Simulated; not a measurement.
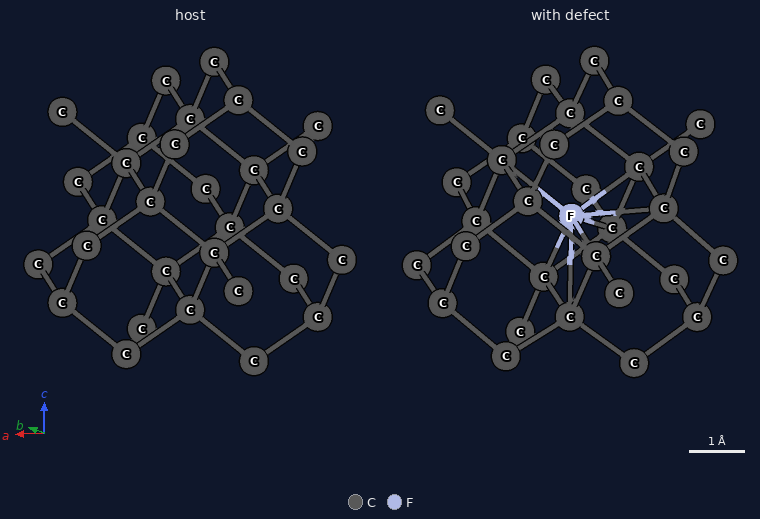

Left: perfect C. Right: the same region with one point defect, after relaxing the atoms in a supercell of 64 sites. The picture is a ball-and-stick view of the atoms within 3.3 Å of one point, seen from a free direction.

Level of theory: DFT, PBEsol, PAW, plane waves. (plane-wave cutoff 420 eV; k-point mesh 1 × 1 × 1; mesh shifted by (0.25, 0.25, 0.25); no spin polarisation) Fermi-Dirac smearing of 0.01 eV. A uniform background neutralises the charged cell. The axes drawn are those of the host's conventional cell.

Q: What kind of defect was made?

A: An extra fluorine atom is put between the host's atoms (an interstitial).

The charge state of the cell is −1.

Q: What does the relaxation do around it?

A: The F atom starts at a place that has, in the undisturbed host, about 10 C at 1.54 to 1.78 Å around it and ends with 10 C at 1.66 to 1.91 Å. Of the host's atoms, a carbon atom moves furthest from its site, by 0.13 Å.

Limits of the set-up: the periodic images lie only 7.1 Å apart, so the values are limited by the cell's size; the cell is charged, on a uniform background, and energies carry no finite-size correction.

Run time: the PBEsol relaxation behind this (65 atoms in its input) took 4.1 s of wall time on one NVIDIA GB200 GPU, with 8 threads of Arm Neoverse V2. Command: `dft run in.yaml --threads 8 --pin off --max-ram 118750MiB --runs-dir r --events-out ev --progress --plain --backend cuda --devices 0, --max-vram 170GiB`. The machine was shared with other jobs. The program was a development build.
